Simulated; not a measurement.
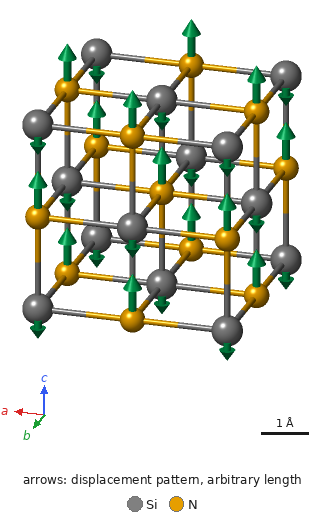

The lowest optical mode of a crystal of SiN (a generated structure), space group Fm-3m (No. 225), at the zone centre. Displacements are drawn as green arrows; their common scale and sign are arbitrary. A ball-and-stick model of the conventional cell (4 times the calculation's cell), seen from a free direction. Lengths and directions refer to the drawn axes.

Computed with DFT PBE, scalar-relativistic, plane waves, PAW.

The input:
```yaml
crystal:
  lattice:
    - [0.0, 2.1292453313, 2.1292453313]
    - [2.1292453313, 0.0, 2.1292453313]
    - [2.1292453313, 2.1292453313, 0.0]
  atoms:
    - { symbol: Si, position: [0.0, 0.0, 0.0] }
    - { symbol: "N", position: [0.5, 0.5, 0.5] }
basis:
  ecutwfc: 420
kpoints:
  mp_grid: { grid: [16, 16, 16] }
hamiltonian:
  xc: pbe
scf:
  occupations: { method: fermi_dirac, width: 0.15 }
output:
  eigenvalues: true
phonons:
  method: dfpt
  eigenvectors: true
  qmesh: [4, 4, 4]
  temperatures: { t_max: 1000, t_step: 100 }
  qpath:
    path:
      - [[0.0, 0.0, 0.0], [0.5, 0.0, 0.5], [0.625, 0.25, 0.625]]
      - [[0.375, 0.375, 0.75], [0.0, 0.0, 0.0], [0.5, 0.5, 0.5], [0.5, 0.25, 0.75], [0.5, 0.0, 0.5]]
    npoints: 8
```

Command:
```bash
dft run input.yaml --threads 2 --pin off --max-ram 7168MiB --backend cpu --events-out ev --progress --plain --runs-dir out
```

The frequencies depend somewhat on the k-mesh and the smearing.

Is the structure stable against all modes at this point?

No. This is the T₁u mode (triply degenerate; one member of the set is drawn) at 343i cm⁻¹, the only optical level, infrared-active by symmetry. The N sublattice moves against the Si sublattice, along c; it stretches short N–Si bonds (2.13 Å); the kinetic energy is shared as N 67 %, Si 33 %. In this calculation the crystal has no gap, so free carriers would screen its infrared response. The frequency is imaginary, so the structure is unstable against this distortion. Freezing in the drawn pattern lowers the space group from Fm-3m to I4mm (No. 107).

The PBE phonon run behind this took 4 min (wall time) on 2 threads of Arm Neoverse V2, with a peak memory of 1.9 GiB. The host was shared, so the time is rough. The program was a development build.
